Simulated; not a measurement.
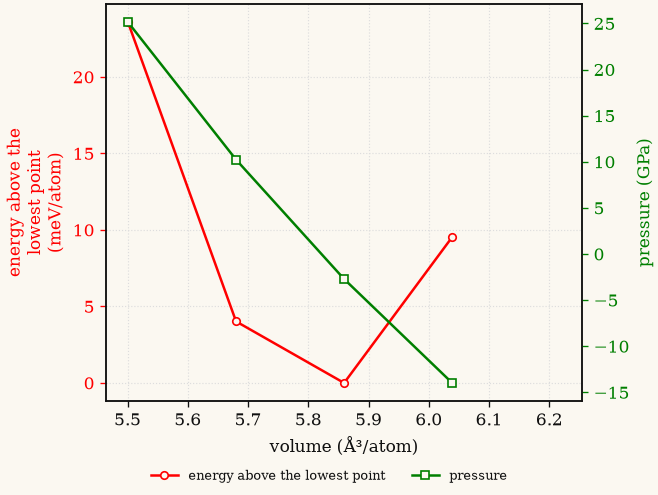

The picture above shows the energy above the lowest point and pressure against volume for BN, space group F-43m (No. 216) (one of a set of cubic test structures, which need not be the stable phase).

Method: equation of state of a cubic crystal from periodic Kohn-Sham density functional theory without spin, third-order Birch-Murnaghan fit to the free energies; pressure corrected for the finite basis (development build). Level: HSE06.

structure type zinc blende; atoms in cell 2; space group number 216; lattice centring face-centred primitive; k mesh 4×4×4; occupation method Fermi–Dirac; occupation width 0.05 eV; wave cutoff 420 eV; datasets soft-1 PAW; density tolerance 1e-10 eV; bands 8; density cutoff ratio 4; search for lower states default; exchange singularity regularized.

The point at volume 6.2182 Å³/atom is left out of the plot. What does the calculation give there?

| volume (Å³/atom) | energy above the lowest point (meV/atom) | pressure (GPa) |
| --- | --- | --- |
| 6.2182 | 30.7 | −23.7 |

Note: coarse k-mesh, values are not converged in k.
